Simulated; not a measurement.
# Mg$_{2}$ZnO$_{3}$: what the fields show

Input file:

```
crystal:
  lattice:
    - [-1.5151110911, 2.1386649849, 4.5369383115]
    - [1.5151110911, -2.1386649849, 4.5369383115]
    - [1.5151110911, 2.1386649849, -4.5369383115]
  atoms:
    - { symbol: Mg, position: [0.1655942828, 0.1655942828, 0.0] }
    - { symbol: Mg, position: [0.8344057172, 0.8344057172, 0.0] }
    - { symbol: Zn, position: [0.5, 0.5, 0.0] }
    - { symbol: O, position: [0.0, 0.5, 0.5] }
    - { symbol: O, position: [0.6710688506, 0.1710688506, 0.5] }
    - { symbol: O, position: [0.3289311494, 0.8289311494, 0.5] }
basis:
  ecutwfc: 420
kpoints:
  mp_grid: { grid: [10, 10, 10] }
hamiltonian:
  xc: pbe
scf:
  occupations: { method: fixed }
output:
  forces: true
  stress: true
  eigenvalues: true
  write_density: true
  write_potential: true
  elf: true
  volumetric_format: npy
relax:
  adjacent_minimum: "off"
  f_tol: 0.001
  max_steps: 60
  cell: { stress_tol: 0.01 }
```

Command:

```sh
dft run input.yaml --threads 1 --pin off --max-ram 2560MiB --backend cpu --events-out ev --progress --plain --runs-dir out
```

Below, planes, directions and counts refer to the conventional cell (a = 3.03 Å, b = 4.28 Å, c = 9.08 Å, α = 90.00°, β = 90.00°, γ = 90.00°).

The fields are those of the run's last geometry, not of the input's.

Space group Immm; a structure generated by program, which may or may not match a known phase.

Computed with DFT PBE, scalar-relativistic, plane waves, PAW.

Core electrons are frozen (PAW), and the valence fields are smoothed inside the atomic spheres.

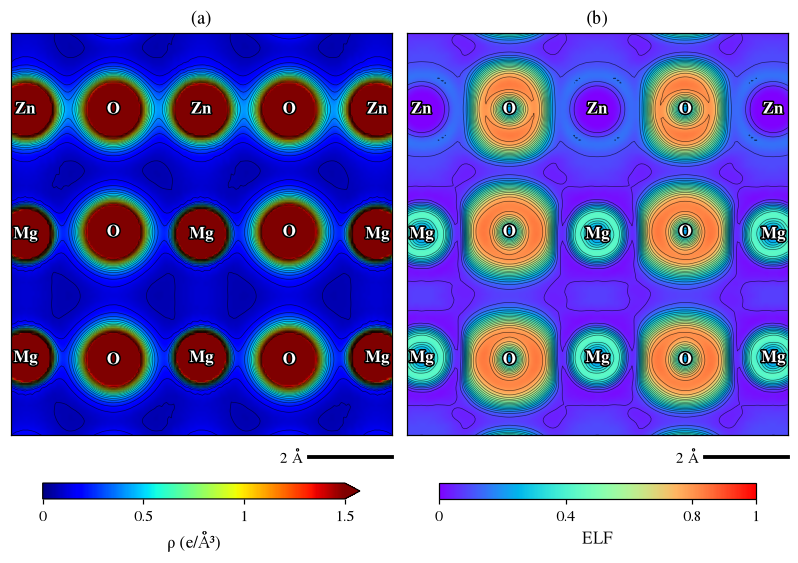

Figure 1. (a) valence electron density; (b) ELF on the (100) plane of the conventional cell.

**What do the fields say about this system?**

- The section cuts through Mg, Zn and O sites.
- Mg–O (2.14 Å): ρ at the midpoint is about 0.31 e/Å³; the ELF peaks at about 0.85 in the valence shell of O, 0.6 Å from its nucleus, and is about 0.35 at the midpoint: a largely ionic contact.
- Zn–O (2.14 Å): ρ at the midpoint is about 0.42 e/Å³; the ELF peaks at about 0.80 in the valence shell of O, 0.6 Å from its nucleus, and is about 0.20 at the midpoint: no shared electron pair shows on this line.
- Between the atoms the lowest density in this plane is 0.06 e/Å³.

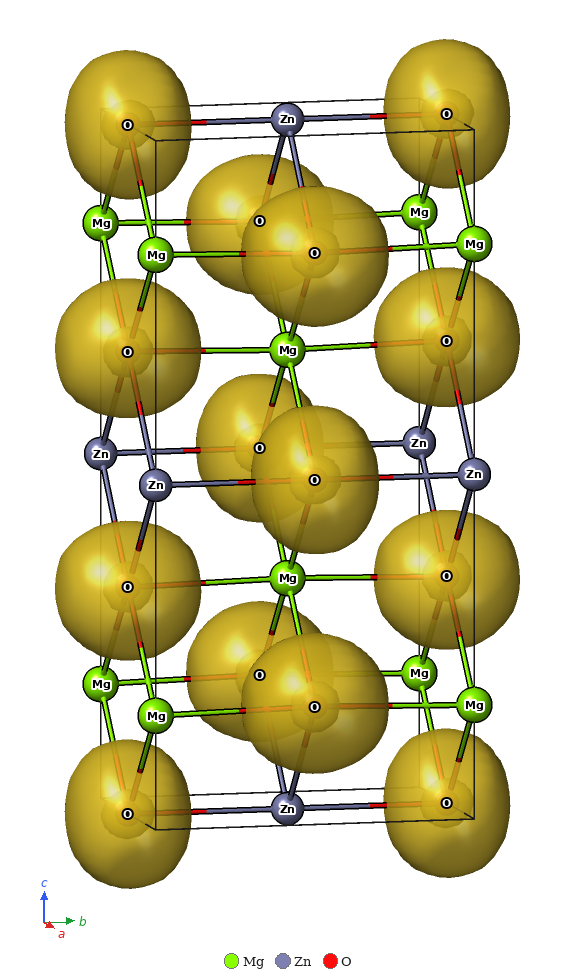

Figure 2. Isosurface of the ELF at 0.65 (yellow), seen slightly off an axis. Core shells and regions of very low density are left out. Sticks mark near contacts.

**Describe the localisation domains.**

At this value the surface marks out six regions wrapped around O (the valence shell of each), counted in one cell of 12 atoms. Regions shared between cells count once. Profiles from the grid: Mg–O (2.12 Å): the ELF peaks at about 0.85 in the valence shell of O, 0.6 Å from its nucleus, and is about 0.30 at the midpoint (a closed-shell, largely ionic contact).

**Does the calculation give a band gap?**

It is gapped, with a Kohn–Sham gap of 2.7 eV at the computed k-points (the band edges may lie off the mesh, which would make the gap smaller).

Run time: the PBE cell relaxation behind this (6 atoms in its input) took 52 s of wall time on one thread of Intel Xeon 6975P-C (Granite Rapids), with a peak memory of 0.59 GiB. The host was shared with other jobs. The program was a development build.
